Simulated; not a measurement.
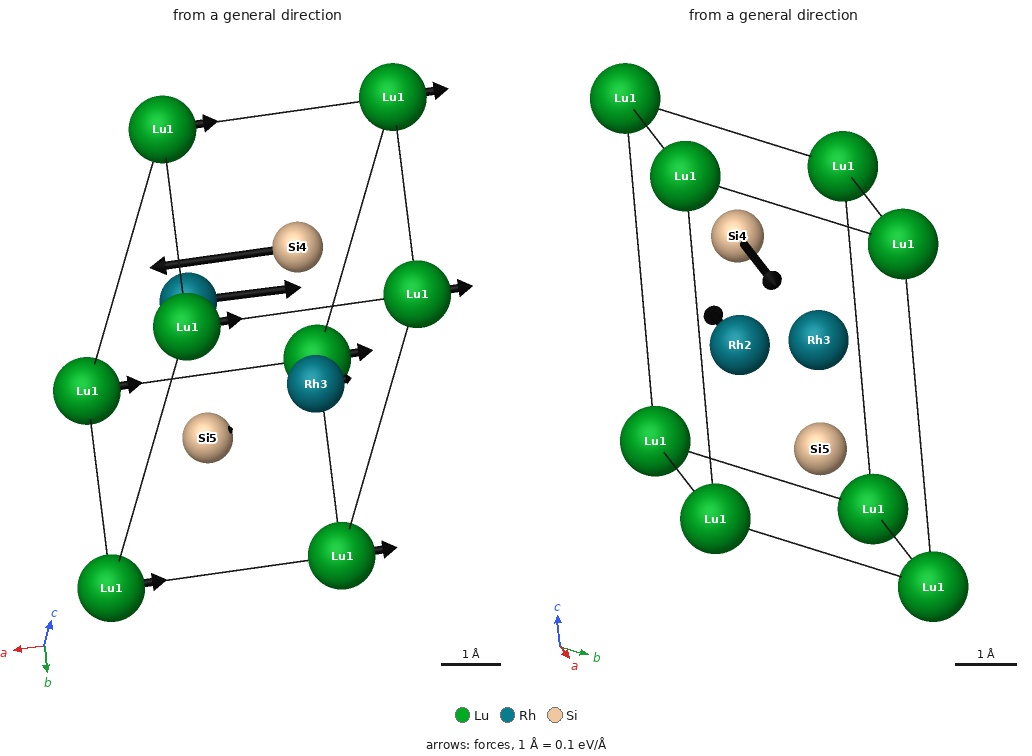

A spheres-only picture of a crystal structure, seen from two general directions. Lines trace the edges of the cell (the run's own, in a reduced setting). The arrows are the computed forces on the atoms.

System: LuSi2Rh2. All computed values are from DFT r2SCAN, scalar-relativistic, plane waves, PAW. Settings: a kinetic-energy cutoff of 500 eV, k-points about 0.22 Å⁻¹ apart, Gaussian smearing of 0.05 eV, no spin polarisation.

Question: Is the structure at rest?

Answer: No. The atoms still feel forces of up to about 0.22 eV/Å, far above a usual threshold of 0.01 to 0.03 eV/Å.

Question: Which atom is pushed hardest?

Answer: Si4, about 0.22 eV/Å.

Provenance: a structure type known for this compound. The cell was then strained or its atoms displaced on purpose. It went into a calculation with the program.

The r2SCAN single point behind this (5 atoms in its input) took 28 s of wall time on 4 threads of AMD EPYC 9R45 (Zen 5), with a peak memory of 1.4 GiB. The host was shared, so the time is rough. The program was a development build.
